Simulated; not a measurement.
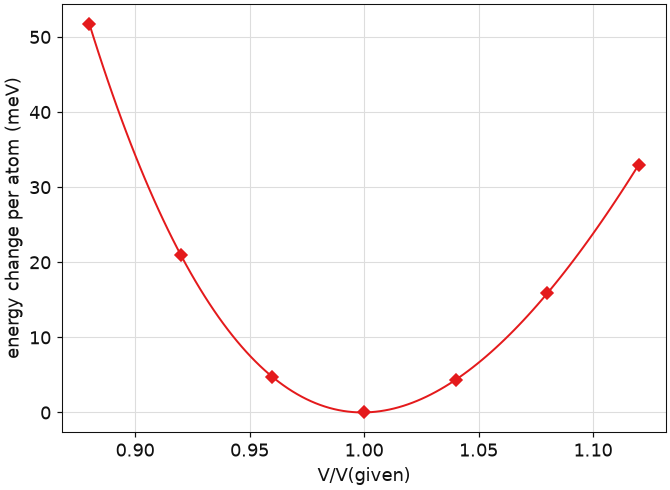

Plotted: energy change per atom against V/V(given).

Calculation: plane-wave DFT, scalar-relativistic PAW made under PBE with cores redone for the functional, no dispersion; the given relaxed cell is scaled uniformly, energy at zero smearing counts from the unscaled cell, pressure at the given Fermi-Dirac smearing is positive in compression. Level: PBE, no spin polarisation.

### For which of these solids was it computed?
A. Hg, Pm-3m (No. 221), 29.6 Å³/atom
B. Br, Cmce (No. 64), 40.0 Å³/atom
C. Ir, Pm-3m (No. 221), 17.0 Å³/atom

B, Br: energy change per atom from 0.00 meV to 51.75 meV, V0 39.98 Å³/atom, B0 22.7 GPa. The others give: Ir, energy change per atom from 0 meV to 232 meV, V0 16.98 Å³/atom, B0 246 GPa; Hg, energy change per atom from 0.00 meV to 30.78 meV, V0 29.68 Å³/atom, B0 14.4 GPa.

For Br, limits of the calculation: bonds stretch with the cell, so the curve is stiffer than the relaxed crystal; no dispersion: the cell expands far past the measured one.

Cost: 21 timed runs behind this (PBE equation of state) took 1.4 to 11 s of wall time each (median 7.9 s), on one thread (processor not recorded). The program was a development build.
